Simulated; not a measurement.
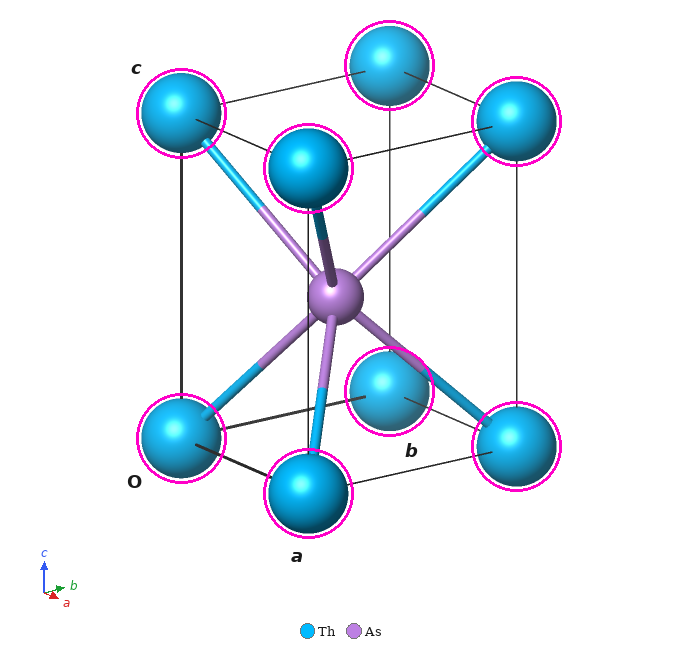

For ThAs, the input geometry of an electronic-structure calculation (not necessarily at equilibrium); the starting structure was generated, so it need not be a known form of this composition: one unit cell; the ringed atoms, with their copies on corners, edges and faces, form one crystallographic orbit. All values are computed from the atomic coordinates in the standard setting (tolerance 0.002 Å).

a = 4.144 Å, b = 4.144 Å, c = 4.044 Å, α = 90.00°, β = 90.00°, γ = 120.00°; space group No. 187, P-6m2.

Which Wyckoff position do the ringed atoms fill?

Th on 1a, site symmetry -6m2: 12 operations a cell over 12 that keep the site give 1 atom, with 0 free parameters.

List their coordinates.

(0, 0, 0).

Run time: the PBE single point behind this (2 atoms in its input) took 2.7 s of wall time on 2 threads (processor not recorded). The program was a development build.
